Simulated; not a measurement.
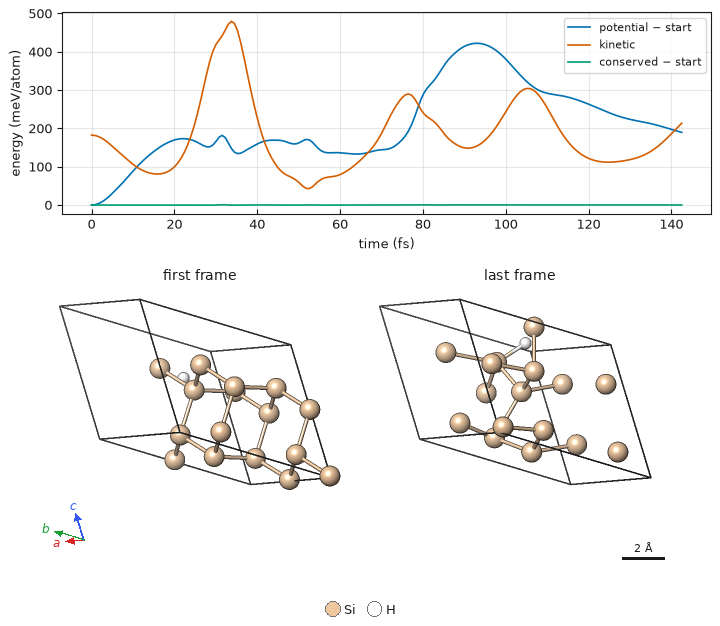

A Born-Oppenheimer molecular dynamics run of Si with an interstitial H (17 atoms in the cell), 142 fs long. Style: ball-and-stick. Shown: the reduced simulation cell, from a free direction. Bonds to atoms that aren't drawn are left out. Lengths and directions refer to the drawn axes.

Theory: DFT PBE-D3(BJ), scalar-relativistic, plane waves, PAW. Settings: plane-wave cutoff 420 eV; k-point mesh 2 × 2 × 2; Fermi-Dirac smearing 0.02 eV; spin collinear; Nosé-Hoover thermostat (NVT); set temperature 1500 K; time step 0.75 fs; thermostat time 10.0 fs.

Check the integration.

Answer. The conserved quantity stays between −0.22 and 0.81 meV per atom of its start. A straight-line fit has a slope that amounts to +0.25 meV per atom over 142 fs (0.1 % of the mean kinetic energy), and the ripple about it is 0.1 % of the kinetic energy's fluctuation. With a drift under 2 % and a ripple under 7 %, the integration is accurate. The thermostat's time constant is so short that it disturbs the motion. Over the second half the temperature averages 1579 K (spread ±497 K). The potential energy in the second half lies on average 286 meV per atom above the first frame.

Limits of the set-up: the k-point mesh may be coarse for a cell with partly filled bands; the periodic images lie only 7.7 Å apart, so the values are limited by the cell's size.

Timing: the PBE-D3(BJ) dynamics run behind this (17 atoms in its input) took 9.8 min on one thread (processor not recorded). Command: `dft run input.yaml --threads 1 --pin off --max-ram 3072MiB --backend cpu --events-out ev --progress --plain --runs-dir out`. The program was a development build.
